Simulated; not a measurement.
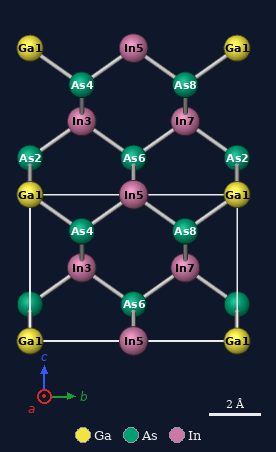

This is the input geometry for a relaxation of crystalline In₃GaAs₄ (a generated structure, set up in Pmm2). The picture is a ball-and-stick view of the cell of the calculation, repeated 1 × 1 × 2 with one cell outlined, seen along the a axis.

The calculation used DFT, PBE, plane waves, PAW.

Input
```yaml
crystal:
  lattice:
    - [4.1227770109, 0.0, 0.0]
    - [0.0, 8.2455540218, 0.0]
    - [0.0, 0.0, 5.8304871635]
  atoms:
    - { symbol: Ga, position: [0.0, 0.0, 0.0] }
    - { symbol: As, position: [0.5, 0.0, 0.25] }
    - { symbol: In, position: [0.5, 0.25, 0.5] }
    - { symbol: As, position: [0.0, 0.25, 0.75] }
    - { symbol: In, position: [0.0, 0.5, 0.0] }
    - { symbol: As, position: [0.5, 0.5, 0.25] }
    - { symbol: In, position: [0.5, 0.75, 0.5] }
    - { symbol: As, position: [0.0, 0.75, 0.75] }
kpoints:
  mp_grid: { grid: [6, 4, 4] }
hamiltonian:
  xc: pbe
scf:
  occupations: { method: fermi_dirac, width: 0.02 }
relax:
  f_tol: 0.005
  cell: {}
```

Run as
```bash
dft run input.yaml --threads 2 --pin off --max-ram 20275MiB --backend cpu --events-out ev --progress --plain --runs-dir out
```

### Predict the outcome.

The largest move relative to the cell is that of As2, 0.17 Å along −c. Largest moves by element: As 0.17 Å, In 0.08 Å, Ga 0.02 Å. Cell: a 4.123 → 4.295 Å (+4.2 %), b 8.246 → 8.598 Å (+4.3 %), c 5.830 → 6.078 Å (+4.3 %). Volume +13.2 %. Some distances before and after: As4–In5 2.525 → 2.690 Å, As2–In3 2.525 → 2.672 Å, As6–In7 2.525 → 2.662 Å, Ga1–As2 2.525 → 2.547 Å. Among the angles between lasting bonds that change: In3–As2–In7 109.5° → 101.7°, As2–Ga1–As2 109.5° → 114.9°, Ga1–As2–Ga1 109.5° → 114.9°. The space group stays Pmm2 (No. 25). After 4 accepted moves (5 points after the start) the energy has fallen by 0.928 eV per cell of the calculation. The largest force component goes from 1.5 to 0.0041 eV/Å. The pressure goes from 9.19 to 0.00 GPa. At 1 point the geometry stayed and the basis and grid were re-selected for the new cell (energy shift of 5.9 meV per cell of the calculation at most each time). The run took 82 s on 2 threads of AMD EPYC 7R13 Processor (Zen 3), with other jobs on the host, peak memory 0.96 GiB.

Final geometry:

```
CELL_PARAMETERS angstrom
4.29453 0.00000 0.00000
0.00000 8.59835 0.00000
0.00000 0.00000 6.07843
ATOMIC_POSITIONS crystal
Ga 0.00000 0.00000 0.99696
As 0.50000 0.00000 0.22223
In 0.50000 0.24101 0.49972
As 0.00000 0.23804 0.75996
In 0.00000 0.50000 0.00175
As 0.50000 0.50000 0.25970
In 0.50000 0.75899 0.49972
As 0.00000 0.76196 0.75996
```

After the run, drawn alike:

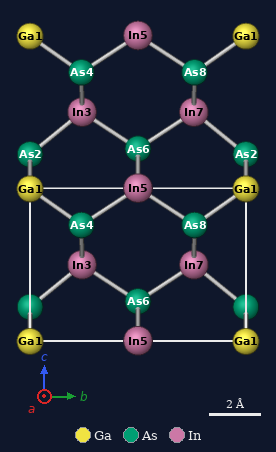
